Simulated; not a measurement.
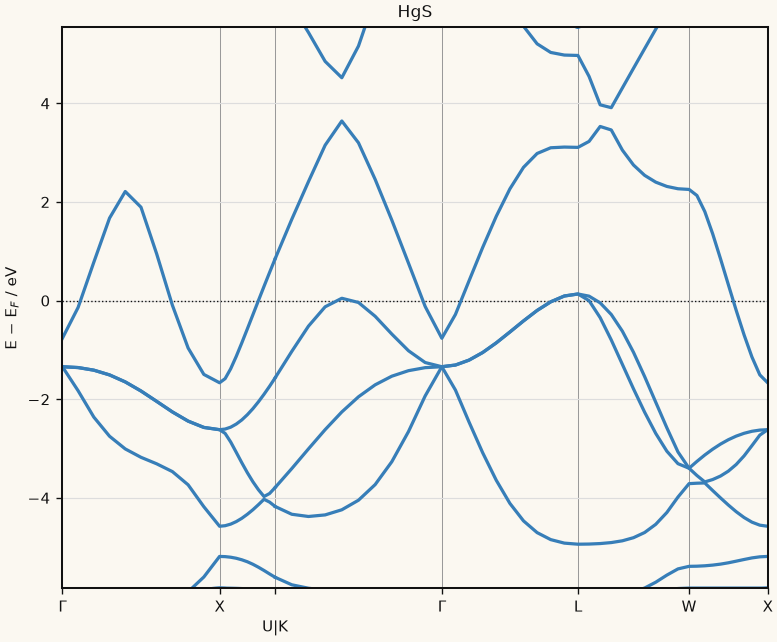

Band structure. Energies are counted from the Fermi level.

Q: What lattice type does the k path imply?

A: A face-centred cubic lattice: the path Γ–X–U|K–Γ–L–W–X runs through the special points of its Brillouin zone.

The material is rocksalt HgS, space group Fm-3m (No. 225), 2 atoms in the primitive cell, relaxed with r2SCAN; cubic a = 5.515 Å.

Method: PBE, built-in PAW set, no spin polarisation, no spin-orbit coupling, 8×8×8 k mesh, 420 eV cutoff, Fermi-Dirac smearing of 0.02 eV.

Q: Is there a gap at the Fermi level?

A: A metal: bands cross the Fermi level along this path.

Q: Which levels at L lie nearest to the Fermi level?

A: At L the nearest levels lie 4.94 eV below and 0.13 eV above the Fermi level.

Spin-orbit coupling is left out, which matters for Hg. The usual form of HgS is cinnabar. Bands are joined in order of energy, so crossings between the computed points show as kinks or gaps.

Cost: the PBE band structure behind this (2 atoms in its input) took 1.3 s (wall time) on 2 threads of Arm Neoverse V1, with a peak memory of 0.29 GiB. The host was shared with other jobs. The program was a development build.
